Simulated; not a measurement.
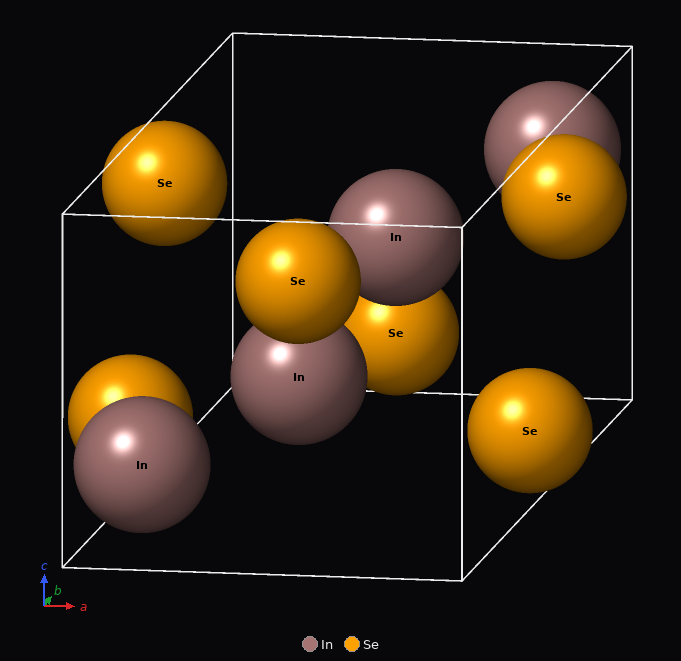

The image is a spheres-only drawing of a crystal, viewed slightly off an axis. The wireframe shows the simulation cell.

The numbers come from an electronic-structure code, DFT, PAW plane waves, PBE, using 420 eV cutoff, k-points on a 6×3×7 grid, Fermi-Dirac smearing of 0.041 eV, no spin polarisation.

Predict the Bader charges.

Answer. In +0.73 e; Se -0.73 e.

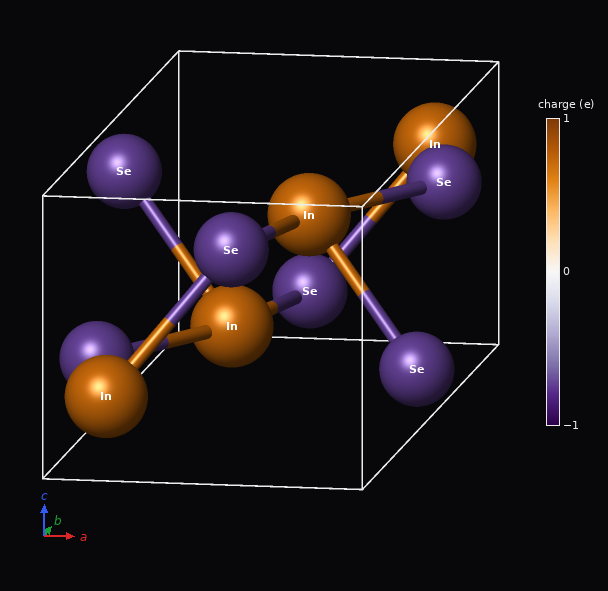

The atoms coloured by those charges.

The structure was taken from a generated cell, made by putting these elements into a known structure type (the compound may or may not exist in this form). The atoms were relaxed in a fixed cell with DFT, PAW plane waves, PBE.

The run behind this (8 atoms in its input) needed 5.5 min (wall time) on 2 threads of Arm Neoverse N1, with a peak memory of 0.72 GiB. The host was shared, so the time is rough. The program was a development build.
